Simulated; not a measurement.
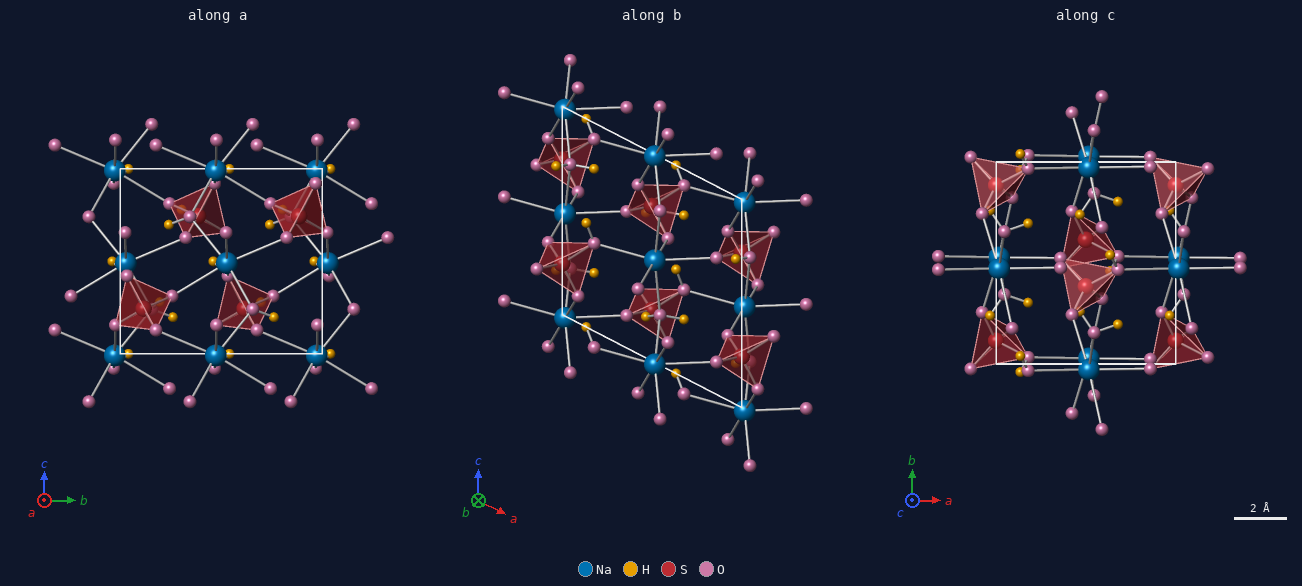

Structure drawing (polyhedral), viewed along the a axis, along the b axis and along the c axis. Atoms at the boundary of the conventional unit cell (the box) are drawn once for each face, edge or corner they touch. Some atoms of the next cells are drawn as well.

Size of the cell: a = 7.80 Å, b = 7.79 Å, c = 8.03 Å, α = 90.00°, β = 117.36°, γ = 90.00°.

The bonds drawn are H–O up to 1.27 Å, Na–O up to 3.02 Å, O–S up to 1.98 Å (cut-off distances).

The composition is NaH3SO5.

### What are the crystal system and the lattice centring?

Base-centred monoclinic.

### What is the coordination of Na?

Each Na has six O in a distorted octahedral arrangement at about 2.3 to 2.5 Å.

### What is the coordination of H?

Each H has one O at about 1.0 Å.

### Describe the connectivity.

With all bonds counted the structure is a three-dimensional framework. Leaving out the bonds to Na, what remains is separate H2O and HSO4 groups.

The structure comes from a structure as deposited in the Crystallography Open Database. Earlier steps of the study may have refined or changed the cell and positions. It went into a calculation with the program.

The run behind this (20 atoms in its input) took 68 s on one thread of Intel Xeon Platinum 8375C (Ice Lake). Launch command: `dft run input.yaml --threads 1 --pin off --max-ram 2560MiB --backend cpu --events-out ev --progress --plain --runs-dir out`. The host was shared, and the program was a development build.
